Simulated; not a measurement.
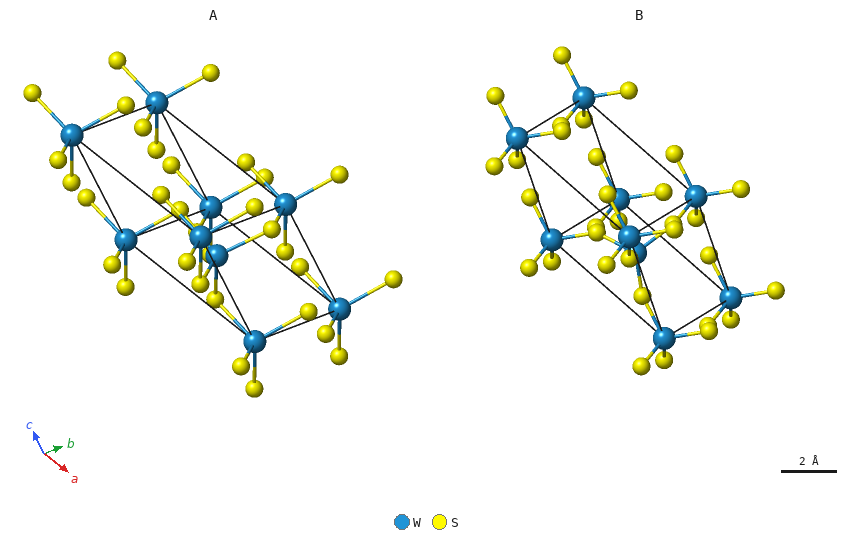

Two geometries of crystalline WS$_{2}$ (built on the SiO2-122 type type), drawn at one scale. One is the start of a relaxation, the other its converged end. Style: ball-and-stick. Shown: the cell of the calculation, slightly off an axis.

The calculation used DFT, PBEsol, plane waves, PAW. (plane-wave cutoff 420 eV; k-point mesh 6 × 6 × 6; occupations fermi dirac; smearing width 0.03 eV; no spin polarisation; cell and atoms relaxed; force threshold 0.01 eV/Å; at most 120 steps)

> Which of the two is the end point?

Structure A is the relaxed one. Over 12 accepted moves (14 points after the start) the energy falls by 39.815 eV per cell of the calculation. The largest force component goes from 16 to under 0.0001 eV/Å. The pressure goes from 184.21 to 0.00 GPa. The SCF was repeated twice at an unchanged geometry on a basis and grid sized afresh for the cell, which shifted the energy by 13.8 meV per cell of the calculation at most. The largest moves relative to the cell, 0.92 Å, are those of S atoms. W stays in place. The drawn cell changes as follows: a = b = c 5.483 → 5.979 Å (+9.0 %), α 121.4° → 128.7°, β 121.4° → 128.7°, γ 87.6° → 75.5°; the volume changes by +11.3 %. Among the contacts that change: S–S 2.877 → 3.853 Å, S–S 2.838 → 3.606 Å, S–W 1.746 → 2.260 Å. Bond angles that change, for instance: W–S–W 145.4° → 101.7°, S–W–S 110.9° → 117.0°, S–W–S 108.7° → 105.9°. The space group stays I-42d (No. 122). Cost: 2.9 min on 2 threads of Intel(R) Xeon(R) Processor @ 2.50GHz (Skylake/Cascade Lake), on a shared host, peak memory 0.44 GiB.
